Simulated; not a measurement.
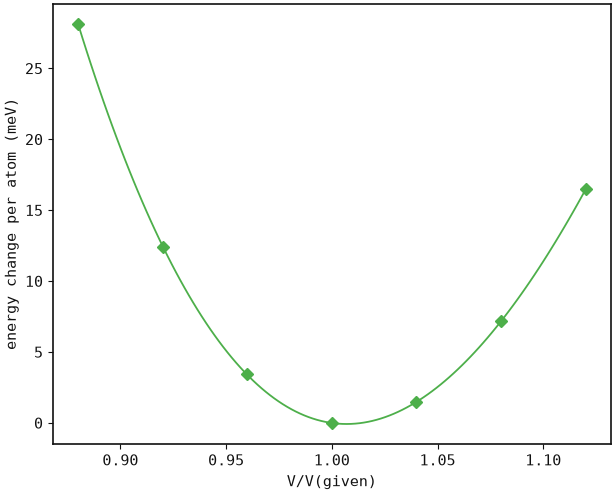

The plot gives the computed energy change per atom against V/V(given) for Ba, space group Pm-3m (No. 221).

Cell as given: a = 3.701 Å, b = 3.701 Å, c = 3.701 Å, α = 90.00°, β = 90.00°, γ = 90.00°; 1 atom.

Computed with an electronic-structure code: plane-wave DFT, scalar-relativistic PAW made under PBE with cores redone for the functional, no dispersion; the given relaxed cell is scaled uniformly, energy at zero smearing counts from the unscaled cell, pressure at the given Fermi-Dirac smearing is positive in compression. Level: LDA, no spin polarisation.

- wave cutoff: 420 eV
- smearing width: 0.1 eV
- k mesh: 10×10×10

V(given) is 50.71 Å³/atom.

The numbers behind the figure:

```
V/V(given)  energy change per atom (meV)
      0.88                         28.13
      0.92                         12.42
      0.96                          3.41
      1.00                          0.00
      1.04                          1.45
      1.08                          7.15
      1.12                         16.45
```

Run times: 7 timed runs behind this took 0.88 to 1.6 s of wall time each (median 1.2 s), on 2 threads of Arm Neoverse V1. The hosts were shared with other jobs. The program was a development build.
